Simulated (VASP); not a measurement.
# Run report: SnSe2, geometry relaxation (part 3 of 3)

The same run, continued: SnSe2 (3 atoms in the cell); Kohn-Sham DFT of a periodic cell, rev-vdW-DF2, VASP PAW PBE potentials, recommended, no spin polarisation (VASP 6.6.1); cutoff 600 eV, 9×9×5 k-mesh, Gaussian smearing of 0.03 eV. The structure was built on a prototype by a generator; it need not be a known phase.

Geometry of the input (Å; fractional positions):
```
3.8091  0.0000  0.0000
-1.9045  3.2987  0.0000
0.0000  0.0000  6.1422
Sn 0.0000  0.0000  0.0000
Se 0.3333  0.6667  0.2500
Se 0.6667  0.3333  0.7500
```

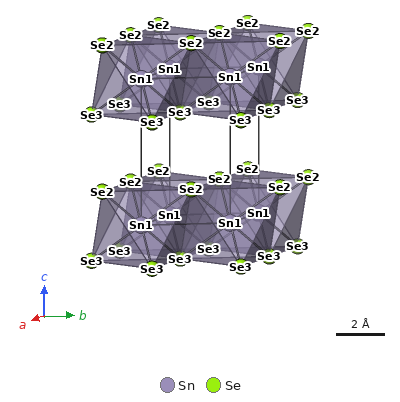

Figure 1. The geometry at step 7 of the log (polyhedral view of the cell of the calculation, seen slightly off an axis; polyhedra are completed across the faces of the cell; atoms are numbered from 1 in the order of the input).

**Parts of OUTCAR, continued**
```
 k-point    24 :      -0.1111    0.3333    0.2000
  band No.  band energies     occupation
      1     -17.4204      2.00000
      2     -17.3853      2.00000
      3     -17.3660      2.00000
      4     -17.3531      2.00000
      5     -17.3426      2.00000
      6      -9.0207      2.00000
      7      -7.9847      2.00000
      8      -2.5740      2.00000
      9       0.7133      2.00000
     10       0.8328      2.00000
     11       2.2521      2.00000
     12       2.5113      2.00000
     13       3.5993      2.00000
     14       5.2884      0.00000
     15       8.3465      0.00000
     16       8.7385      0.00000
     17       9.9558      0.00000

 [... further k-points ...]

------------------------ aborting loop because EDIFF is reached ----------------------------------------

  FORCE on cell =-STRESS in cart. coord.  units (eV):
  Direction    XX          YY          ZZ          XY          YZ          ZX
  --------------------------------------------------------------------------------------
  -------------------------------------------------------------------------------------
  Total       -0.1274713     -0.1274713     -0.2277842     -0.0000000      0.0000000     -0.0000000
  in kB       -2.5692758     -2.5692758     -4.5911564     -0.0000000      0.0000000     -0.0000000
  external PRESSURE =      -3.2432360 kB  Pullay stress =       0.0000000 kB

 VOLUME and BASIS-vectors are now :
 -----------------------------------------------------------------------------
  energy-cutoff  :      600.00
  volume of cell :       79.49
      direct lattice vectors                 reciprocal lattice vectors
     3.867463654  0.000000000 -0.000000000     0.258567394  0.149283955 -0.000000000
    -1.933731827  3.349321776  0.000000000    -0.000000000  0.298567909 -0.000000000
     0.000000000  0.000000000  6.136616726     0.000000000  0.000000000  0.162956242

 POSITION                                       TOTAL-FORCE (eV/Angst)
 -----------------------------------------------------------------------------------
      0.00000      0.00000      6.13662         0.000000      0.000000     -0.000000
     -0.00000      2.23288      1.60579        -0.000000     -0.000000     -0.043443
      1.93373      1.11644      4.53083         0.000000      0.000000      0.043443
 -----------------------------------------------------------------------------------
    total drift:                               -0.000000      0.000000     -0.000000

  FREE ENERGIE OF THE ION-ELECTRON SYSTEM (eV)
  ---------------------------------------------------
  free  energy   TOTEN  =        -6.2372908545 eV

  energy  without entropy=       -6.2372908545  energy(sigma->0) =       -6.23729085

Total vdW correction in eV:      4.1492615

--------------------------------------- Ionic step       13  -------------------------------------------

 number of electron      25.9999996 magnetization

------------------------ aborting loop because EDIFF is reached ----------------------------------------

  FORCE on cell =-STRESS in cart. coord.  units (eV):
  Direction    XX          YY          ZZ          XY          YZ          ZX
  --------------------------------------------------------------------------------------
  -------------------------------------------------------------------------------------
  Total       -0.0290294     -0.0290294     -0.0512864     -0.0000000      0.0000000      0.0000000
  in kB       -0.5889233     -0.5889233     -1.0404535     -0.0000000      0.0000000      0.0000000
  external PRESSURE =      -0.7394334 kB  Pullay stress =       0.0000000 kB

 VOLUME and BASIS-vectors are now :
 -----------------------------------------------------------------------------
  energy-cutoff  :      600.00
  volume of cell :       78.98
      direct lattice vectors                 reciprocal lattice vectors
     3.866151725  0.000000000 -0.000000000     0.258655136  0.149334612 -0.000000000
    -1.933075863  3.348185613  0.000000000    -0.000000000  0.298669224 -0.000000000
     0.000000000  0.000000000  6.101014866     0.000000000  0.000000000  0.163907157

 POSITION                                       TOTAL-FORCE (eV/Angst)
 -----------------------------------------------------------------------------------
      0.00000      0.00000     -0.00000         0.000000     -0.000000      0.000000
     -0.00000      2.23212      1.60153        -0.000000     -0.000000     -0.010143
      1.93308      1.11606      4.49949         0.000000      0.000000      0.010143
 -----------------------------------------------------------------------------------
    total drift:                               -0.000000     -0.000000      0.000000

  FREE ENERGIE OF THE ION-ELECTRON SYSTEM (eV)
  ---------------------------------------------------
  free  energy   TOTEN  =        -6.2378524111 eV

  energy  without entropy=       -6.2378524111  energy(sigma->0) =       -6.23785241

Total vdW correction in eV:      4.1387938

--------------------------------------- Ionic step       14  -------------------------------------------

 number of electron      25.9999996 magnetization

 Free energy of the ion-electron system (eV)
  ---------------------------------------------------
  ext. energy  EPLUGINS =         0.00000000
  ---------------------------------------------------
  free energy    TOTEN  =        -6.23787013 eV

  energy without entropy =       -6.23787013  energy(sigma->0) =       -6.23787013

 E-fermi :   4.1138     XC(G=0):  -9.5282     alpha+bet :-10.0326

 val. band max:        3.9878481345   @ k =   0.1111   0.1111   0.0000
 cond. band min:       4.3855330608   @ k =   0.0000   0.4444   0.4000
 fundamental gap:      0.3976849264
 Fermi energy:         4.1137523009

 k-point     1 :       0.0000    0.0000    0.0000
  band No.  band energies     occupation
      1     -17.3148      2.00000
      2     -17.3148      2.00000
      3     -17.2801      2.00000
      4     -17.2709      2.00000
      5     -17.2709      2.00000
      6      -9.7642      2.00000
      7      -8.1586      2.00000
      8      -2.3813      2.00000
      9       3.3301      2.00000
     10       3.3301      2.00000
     11       3.5217      2.00000
     12       3.5217      2.00000
     13       3.8889      2.00000
     14       4.5629      0.00000
     15       6.8983      0.00000
     16       8.4212      0.00000
     17       8.4212      0.00000

 k-point     2 :       0.1111    0.0000    0.0000
  band No.  band energies     occupation
      1     -17.3190      2.00000
      2     -17.3109      2.00000
      3     -17.2774      2.00000
      4     -17.2733      2.00000
      5     -17.2705      2.00000
      6      -9.6508      2.00000
      7      -8.0907      2.00000
      8      -2.3462      2.00000
      9       2.0858      2.00000
     10       2.8426      2.00000
     11       2.8921      2.00000
     12       3.7736      2.00000
     13       3.9830      2.00000
     14       5.5197      0.00000
     15       7.4496      0.00000
     16       8.1025      0.00000
     17       8.5994      0.00000

 k-point     3 :       0.2222    0.0000    0.0000
  band No.  band energies     occupation
      1     -17.3312      2.00000
      2     -17.3025      2.00000
      3     -17.2805      2.00000
      4     -17.2680      2.00000
      5     -17.2679      2.00000
      6      -9.3261      2.00000
      7      -7.9236      2.00000
      8      -2.3463      2.00000
      9       0.7370      2.00000
     10       1.8438      2.00000
     11       2.2334      2.00000
     12       3.7943      2.00000
     13       3.8290      2.00000
     14       5.8171      0.00000
     15       7.5521      0.00000
     16       8.8868      0.00000
     17       8.9907      0.00000

 k-point     4 :       0.3333    0.0000    0.0000
  band No.  band energies     occupation
      1     -17.3465      2.00000
      2     -17.2969      2.00000
      3     -17.2866      2.00000
      4     -17.2611      2.00000
      5     -17.2580      2.00000
      6      -8.8494      2.00000
      7      -7.7704      2.00000
      8      -2.6460      2.00000
      9       0.0544      2.00000
     10       1.0563      2.00000
     11       1.7499      2.00000
     12       3.2398      2.00000
     13       3.7481      2.00000
     14       5.3202      0.00000
     15       7.6346      0.00000
     16       8.9529      0.00000
     17       9.4788      0.00000

 k-point     5 :       0.4444    0.0000    0.0000
  band No.  band energies     occupation
      1     -17.3568      2.00000
      2     -17.2953      2.00000
      3     -17.2902      2.00000
      4     -17.2545      2.00000
      5     -17.2514      2.00000
      6      -8.3827      2.00000
      7      -7.7746      2.00000
      8      -3.0541      2.00000
      9      -0.1799      2.00000
     10       0.8982      2.00000
     11       1.4882      2.00000
     12       2.5720      2.00000
     13       3.6725      2.00000
     14       5.0736      0.00000
     15       7.5067      0.00000
     16       8.8990      0.00000
     17       9.1440      0.00000

 [... the levels of 18 k-points are left out ...]

 k-point    24 :      -0.1111    0.3333    0.2000
  band No.  band energies     occupation
      1     -17.3376      2.00000
      2     -17.3020      2.00000
      3     -17.2821      2.00000
      4     -17.2692      2.00000
      5     -17.2587      2.00000
      6      -8.9629      2.00000
      7      -7.9058      2.00000
      8      -2.5002      2.00000
      9       0.7858      2.00000
     10       0.8882      2.00000
     11       2.3160      2.00000
     12       2.5914      2.00000
     13       3.6946      2.00000
     14       5.3787      0.00000
     15       8.4398      0.00000
     16       8.8408      0.00000
     17      10.0864      0.00000

 [... further k-points ...]

------------------------ aborting loop because EDIFF is reached ----------------------------------------

  FORCE on cell =-STRESS in cart. coord.  units (eV):
  Direction    XX          YY          ZZ          XY          YZ          ZX
  --------------------------------------------------------------------------------------
  -------------------------------------------------------------------------------------
  Total        0.0033802      0.0033802      0.0021213      0.0000000      0.0000000     -0.0000000
  in kB        0.0687017      0.0687017      0.0431153      0.0000000      0.0000000     -0.0000000
  external PRESSURE =       0.0601729 kB  Pullay stress =       0.0000000 kB

 VOLUME and BASIS-vectors are now :
 -----------------------------------------------------------------------------
  energy-cutoff  :      600.00
  volume of cell :       78.83
      direct lattice vectors                 reciprocal lattice vectors
     3.865778312  0.000000000 -0.000000000     0.258680121  0.149349037 -0.000000000
    -1.932889156  3.347862228  0.000000000    -0.000000000  0.298698074 -0.000000000
     0.000000000  0.000000000  6.090881530     0.000000000  0.000000000  0.164179847

 POSITION                                       TOTAL-FORCE (eV/Angst)
 -----------------------------------------------------------------------------------
      0.00000      0.00000      6.09088        -0.000000      0.000000      0.000000
     -0.00000      2.23191      1.60031        -0.000000     -0.000000     -0.001131
      1.93289      1.11595      4.49057         0.000000      0.000000      0.001131
 -----------------------------------------------------------------------------------
    total drift:                                0.000000      0.000000     -0.000000

  FREE ENERGIE OF THE ION-ELECTRON SYSTEM (eV)
  ---------------------------------------------------
  free  energy   TOTEN  =        -6.2378701288 eV

  energy  without entropy=       -6.2378701288  energy(sigma->0) =       -6.23787013

Total vdW correction in eV:      4.1357407

 reached required accuracy - stopping structural energy minimisation
```

**CONTCAR**
```
SnSe2
   1.00000000000000
     3.8657783120960185    0.0000000000000000   -0.0000000000000000
    -1.9328891560480093    3.3478622279452677    0.0000000000000000
     0.0000000000000000    0.0000000000000003    6.0908815301334389
  Sn              Se
     1     2
Direct
     0.0000000000000000    0.0000000000000000    1.0000000000000000
     0.3333333300000021    0.6666666699999979    0.2627388523232659
     0.6666666699999979    0.3333333300000021    0.7372611476767342

  0.00000000E+00  0.00000000E+00  0.00000000E+00
  0.00000000E+00  0.00000000E+00  0.00000000E+00
  0.00000000E+00  0.00000000E+00  0.00000000E+00
```

**Trajectory as extended XYZ (Å, eV, eV/Å), 14 frames, from step=0 to step=13**
```
3
Lattice="3.8091 0.0000 0.0000 -1.9045 3.2987 0.0000 0.0000 0.0000 6.1422" Properties=species:S:1:pos:R:3:forces:R:3 step=0 energy=-6.15995
Sn    0.0000    0.0000    0.0000    0.0000   0.0000   0.0000
Se    0.0000    2.1992    1.5356    0.0000   0.0000   0.8246
Se    1.9045    1.0996    4.6067    0.0000   0.0000  -0.8246
3
Lattice="3.9233 0.0000 0.0000 -1.9616 3.3977 0.0000 0.0000 0.0000 6.3803" Properties=species:S:1:pos:R:3:forces:R:3 step=1 energy=-6.18643
Sn    0.0000    0.0000    0.0000    0.0000   0.0000   0.0000
Se    0.0000    2.2651    1.6364    0.0000   0.0000  -0.3772
Se    1.9616    1.1326    4.7439    0.0000   0.0000   0.3772
3
Lattice="3.8712 0.0000 0.0000 -1.9356 3.3526 0.0000 0.0000 0.0000 6.2717" Properties=species:S:1:pos:R:3:forces:R:3 step=2 energy=-6.23090
Sn    0.0000    0.0000    0.0000    0.0000   0.0000   0.0000
Se    0.0000    2.2350    1.5907    0.0000   0.0000   0.1066
Se    1.9356    1.1175    4.6810    0.0000   0.0000  -0.1066
3
Lattice="3.8700 0.0000 0.0000 -1.9350 3.3515 0.0000 0.0000 0.0000 6.2691" Properties=species:S:1:pos:R:3:forces:R:3 step=3 energy=-6.23090
Sn    0.0000    0.0000    0.0000    0.0000   0.0000   0.0000
Se    0.0000    2.2343    1.5896    0.0000   0.0000   0.1188
Se    1.9350    1.1172    4.6795    0.0000   0.0000  -0.1188
3
Lattice="3.8629 0.0000 0.0000 -1.9314 3.3454 0.0000 0.0000 0.0000 6.2696" Properties=species:S:1:pos:R:3:forces:R:3 step=4 energy=-6.23227
Sn    0.0000    0.0000    0.0000    0.0000   0.0000   0.0000
Se    0.0000    2.2302    1.5948    0.0000   0.0000   0.0909
Se    1.9314    1.1151    4.6748    0.0000   0.0000  -0.0909
3
Lattice="3.8534 0.0000 0.0000 -1.9267 3.3371 0.0000 0.0000 0.0000 6.2702" Properties=species:S:1:pos:R:3:forces:R:3 step=5 energy=-6.23321
Sn   -1.9267    3.3371    0.0000    0.0000   0.0000   0.0000
Se    0.0000    2.2247    1.6017    0.0000   0.0000   0.0527
Se    1.9267    1.1124    4.6685    0.0000   0.0000  -0.0527
3
Lattice="3.8497 0.0000 0.0000 -1.9248 3.3339 0.0000 0.0000 0.0000 6.2704" Properties=species:S:1:pos:R:3:forces:R:3 step=6 energy=-6.23329
Sn    0.0000    0.0000    0.0000    0.0000   0.0000   0.0000
Se    0.0000    2.2226    1.6044    0.0000   0.0000   0.0384
Se    1.9248    1.1113    4.6661    0.0000   0.0000  -0.0384
3
Lattice="3.8529 0.0000 -0.0000 -1.9264 3.3367 0.0000 0.0000 0.0000 6.2503" Properties=species:S:1:pos:R:3:forces:R:3 step=7 energy=-6.23435
Sn    0.0000    0.0000    6.2503    0.0000   0.0000   0.0000
Se    0.0000    2.2245    1.6051    0.0000   0.0000   0.0200
Se    1.9264    1.1122    4.6452    0.0000   0.0000  -0.0200
3
Lattice="3.8615 0.0000 -0.0000 -1.9307 3.3441 0.0000 0.0000 0.0000 6.1963" Properties=species:S:1:pos:R:3:forces:R:3 step=8 energy=-6.23622
Sn    0.0000    0.0000    0.0000    0.0000   0.0000   0.0000
Se    0.0000    2.2294    1.6069    0.0000   0.0000  -0.0270
Se    1.9307    1.1147    4.5894    0.0000   0.0000   0.0270
3
Lattice="3.8786 0.0000 -0.0000 -1.9393 3.3590 0.0000 0.0000 0.0000 6.0883" Properties=species:S:1:pos:R:3:forces:R:3 step=9 energy=-6.23571
Sn    0.0000    0.0000    6.0883    0.0000   0.0000   0.0000
Se    0.0000    2.2393    1.6100    0.0000   0.0000  -0.1159
Se    1.9393    1.1197    4.4783    0.0000   0.0000   0.1159
3
Lattice="3.8681 0.0000 -0.0000 -1.9341 3.3499 0.0000 0.0000 0.0000 6.1545" Properties=species:S:1:pos:R:3:forces:R:3 step=10 energy=-6.23673
Sn    0.0000    0.0000    0.0000    0.0000   0.0000   0.0000
Se    0.0000    2.2333    1.6079    0.0000   0.0000  -0.0596
Se    1.9341    1.1166    4.5465    0.0000   0.0000   0.0596
3
Lattice="3.8675 0.0000 -0.0000 -1.9337 3.3493 0.0000 0.0000 0.0000 6.1366" Properties=species:S:1:pos:R:3:forces:R:3 step=11 energy=-6.23729
Sn    0.0000    0.0000    6.1366    0.0000   0.0000   0.0000
Se    0.0000    2.2329    1.6058    0.0000   0.0000  -0.0434
Se    1.9337    1.1164    4.5308    0.0000   0.0000   0.0434
3
Lattice="3.8662 0.0000 -0.0000 -1.9331 3.3482 0.0000 0.0000 0.0000 6.1010" Properties=species:S:1:pos:R:3:forces:R:3 step=12 energy=-6.23785
Sn    0.0000    0.0000    0.0000    0.0000   0.0000   0.0000
Se    0.0000    2.2321    1.6015    0.0000   0.0000  -0.0101
Se    1.9331    1.1161    4.4995    0.0000   0.0000   0.0101
3
Lattice="3.8658 0.0000 -0.0000 -1.9329 3.3479 0.0000 0.0000 0.0000 6.0909" Properties=species:S:1:pos:R:3:forces:R:3 step=13 energy=-6.23787
Sn    0.0000    0.0000    6.0909    0.0000   0.0000   0.0000
Se    0.0000    2.2319    1.6003    0.0000   0.0000  -0.0011
Se    1.9329    1.1160    4.4906    0.0000   0.0000   0.0011
```

**Summary**

- outcome: converged
- space group (tolerance 0.01 Å): P-3m1 (164)
- electrons treated: 26
- free energy: −6.2379 eV
- gap on the k-point mesh: 0.40 eV
- pressure: 0.01 GPa
- final volume: 78.83 Å³
- largest force (length of the vector) at the end: 0.001 eV/Å
- final cell: a = 3.866 Å, b = 3.866 Å, c = 6.091 Å, α = 90.00°, β = 90.00°, γ = 120.00°
- hardware: 1 thread of Intel Xeon (Sapphire Rapids), 176 GiB of memory available, shared host
- wall time: 18 min
- peak memory: 0.51 GiB
